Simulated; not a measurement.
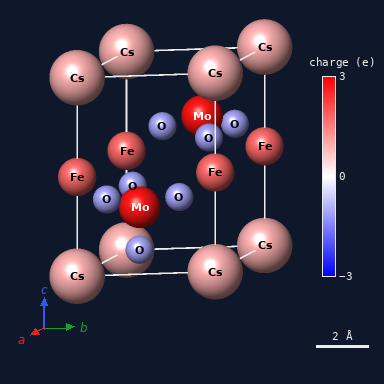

The crystal in a spheres-only representation, seen slightly off an axis. The edges of the simulation cell are marked. The atoms of this CsFeMo2O8 cell are coloured by their Bader charge.

Electronic-structure method: unnamed code, DFT, PAW plane waves, r2SCAN. Parameters: 500 eV cutoff, 7×7×5 k-points, Fermi-Dirac smearing of 0.1 eV, no spin polarisation (a spin-restricted run, not always the ground state). The pressure of the cell is 11 GPa.

> Who donates electrons here and who accepts them?

Most positive: Mo; most negative: O. Charges: about Cs +0.9 e; Fe +1.7 e; Mo +2.7 e; O -1.0 e.

This is a generated cell, made by putting these elements into a known structure type (the compound may or may not exist in this form), not relaxed. It was the input of a calculation with the program.

At this level of theory the cell isn't at rest (compressed, at 11 GPa and force components up to 2.2 eV/Å), so its distances can differ from those at equilibrium, the more so the softer the solid.

Time and hardware: the run behind this (12 atoms in its input) took 2.8 min of wall time on one thread (processor not recorded). The program was a development build.
